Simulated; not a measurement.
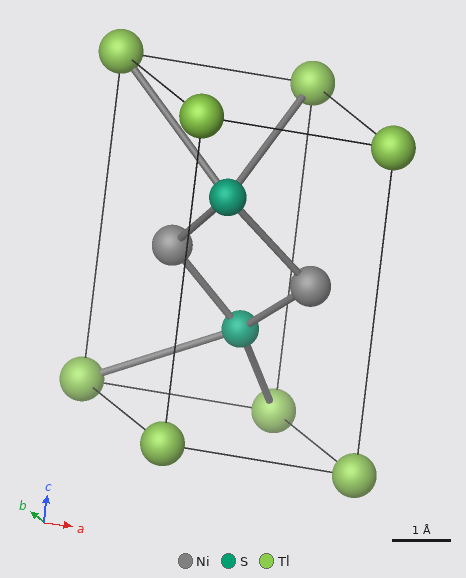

Ball-and-stick drawing of the structure, looking slightly off an axis. Lines trace the edges of the cell (the run's own, in a reduced setting).

```xyz
5
Lattice="0.0085 3.7598 0.0080 -3.7605 -0.0085 0.0138 1.8527 -1.8621 6.3660" Properties=species:S:1:pos:R:3 pbc="T T T"
Ni    0.0086    1.9418    3.2416
Ni   -1.8205    0.0278    3.1243
S    -0.0227   -0.0557    4.5650
S    -1.9610    1.8050    1.8083
Tl   -3.6499    3.6803    0.0548
```

The numbers come from an electronic-structure code, DFT, PAW plane waves, PBEsol+U, using plane-wave cutoff 420 eV, k-points about 0.35 Å⁻¹ apart, Fermi-Dirac smearing of 0.1 eV, U_eff = 3.15 eV on Ni d, around-mean-field double counting, collinear spins.

**What moments result, and how are they ordered?**

In the lowest state found: ferromagnetic (within this cell). Site moments: 2 Ni +0.8 μB. The net spin moment of the whole cell is 2.0 μB, including what lies between the atoms and on sites without an arrow.

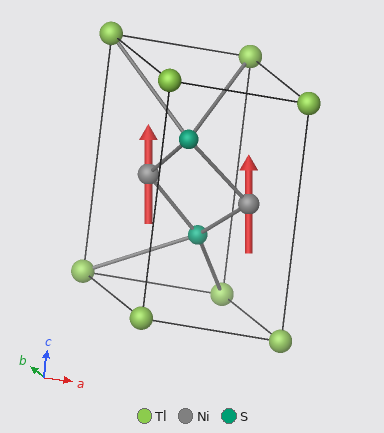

Arrows are the site magnetic moments above 0.25 μB (those induced on non-metal atoms are left out); longer means larger, and red and blue are up and down (without spin-orbit coupling the axis itself is arbitrary).

Note that this is a known structure type with the cell strained and the atoms shaken on purpose, and that it hasn't been relaxed. It went into a calculation with the program.

At this level of theory the cell isn't at rest (force components up to 0.7 eV/Å), so its distances can differ from those at equilibrium, the more so the softer the solid, and its magnetic state may change on relaxation.

Time and hardware: the run behind this (5 atoms in its input) took 90 s (wall time) on one thread (processor not recorded). The program was a development build.
